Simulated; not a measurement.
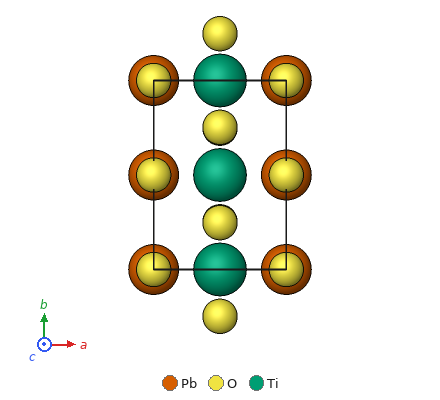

TiPbO$_{3}$ (Amm2, No. 38): the geometry relaxed (final pressure about -7 GPa) with the program, DFT, PAW plane waves, pbe, spin-orbit; the starting structure was generated, so it need not be a known form of this composition.

```cif
data_structure
_symmetry_space_group_name_H-M 'Amm2'
_symmetry_Int_Tables_number 38
_cell_length_a 4.1104
_cell_length_b 5.8564
_cell_length_c 5.8633
_cell_angle_alpha 90.000
_cell_angle_beta 90.000
_cell_angle_gamma 90.000
_cell_volume 141.14
loop_
_atom_site_label
_atom_site_type_symbol
_atom_site_symmetry_multiplicity
_atom_site_Wyckoff_symbol
_atom_site_fract_x
_atom_site_fract_y
_atom_site_fract_z
_atom_site_occupancy
Pb1 Pb 2 a 0.00000 0.50000 0.54779 1
O1 O 4 e 0.50000 0.25227 0.19504 1
O2 O 2 a 0.00000 0.50000 0.94677 1
Ti1 Ti 2 b 0.50000 0.50000 0.00836 1
```

### What will an integrated-DPC-like image along [001] show? Simulated as the projected potential of neutral atoms (B = 0.5 Å²) blurred by a 0.61 Å probe, the thin-sample limit of integrated differential phase contrast. Shot noise was added.

The columns repeat on a rectangular net of 2.93 × 4.11 Å (plane group p2mm). The brightest columns hold 1 Pb + 1 O per repeat; in falling brightness follow 1 Ti (about 40 %), 2 O (about 30 %). Brightness is counted from the darkest point of the image. The closest visible columns (O and Ti) are 1.46 Å apart in projection. Along the beam the structure repeats every 5.86 Å (by the cell; the image doesn't show it).

```csv
column,atoms along the beam per repeat,peak brightness
Pb + O,"1 Pb, 1 O",100 %
Ti,1 Ti,40 %
O,2 O,30 %
```

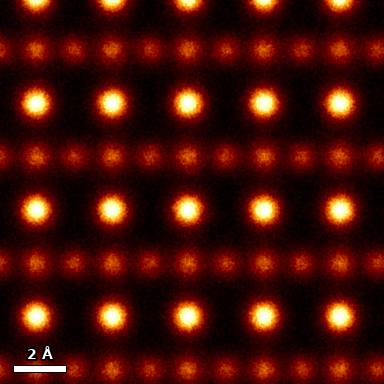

The simulated image.

The run behind this (5 atoms in its input) took 7.7 min (wall time) on 2 threads of Arm Neoverse V1. Launch command: `dft run input.yaml --threads 2 --pin off --max-ram 3584MiB --backend cpu --events-out ev --progress --plain --runs-dir out`. The host was shared with other jobs. The program was a development build.
